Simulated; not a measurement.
```
Ho P
1.0
     5.62937    0.00000    0.00000
     0.00000    5.62937    0.00000
     0.00000    0.00000    5.62937
Ho P
4 4
Direct
  0.50000 0.00000 0.00000
  0.00000 0.50000 0.00000
  0.00000 0.00000 0.50000
  0.50000 0.50000 0.50000
  0.00000 0.00000 0.00000
  0.50000 0.50000 0.00000
  0.50000 0.00000 0.50000
  0.00000 0.50000 0.50000
```

Space group Fm-3m; a generated structure, not necessarily the stable one; computed without spin polarisation; no Hubbard U on the f states and no spin–orbit coupling.

Computed with DFT PBE, scalar-relativistic, plane waves, PAW; 4f electrons in the core of a trivalent norm-conserving potential.

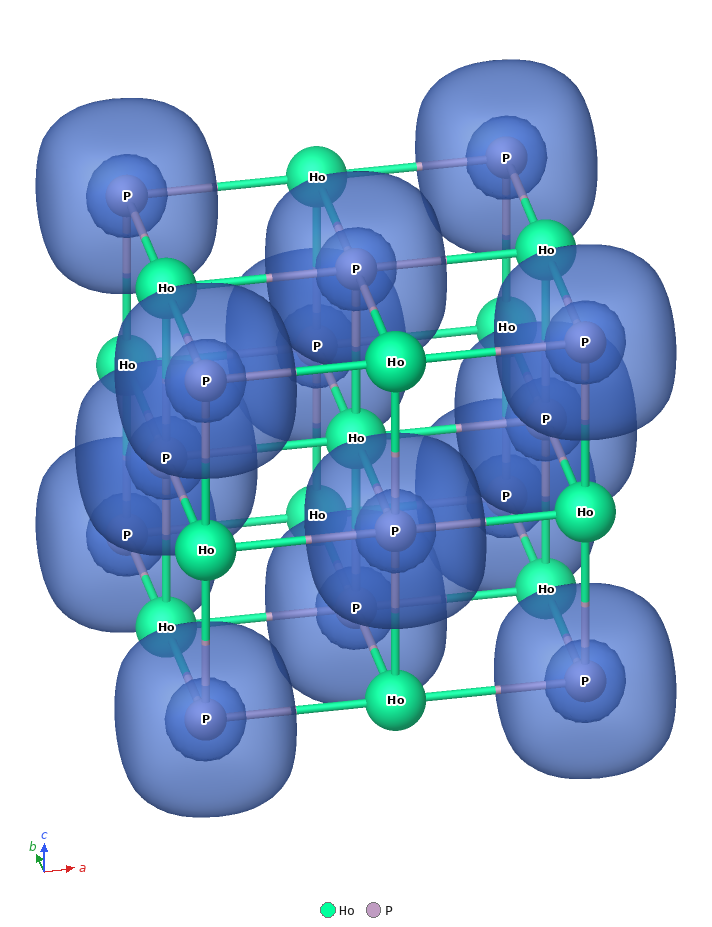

HoP. Isosurface of the ELF at 0.6 (blue), seen at an oblique angle. Core shells and regions of very low density are left out. Sticks mark near contacts.

Q: Where are the electrons localised?

A: The surface consists of four regions wrapped around P (the valence shell of each), counted in one cell of 8 atoms. Regions shared between cells count once. Profiles from the grid: Ho–P (2.81 Å): the ELF peaks at about 0.85 in the valence shell of P, 0.9 Å from its nucleus, and is about 0.30 at the midpoint.

Cost: the PBE single point behind this (2 atoms in its input) took 6.4 s of wall time on one thread of AMD EPYC 9R45 (Zen 5), with a peak memory of 0.46 GiB. The command was `dft run input.yaml --threads 1 --pin off --max-ram 2816MiB --backend cpu --events-out ev --progress --plain --runs-dir out`. The host was shared, and the program was a development build.
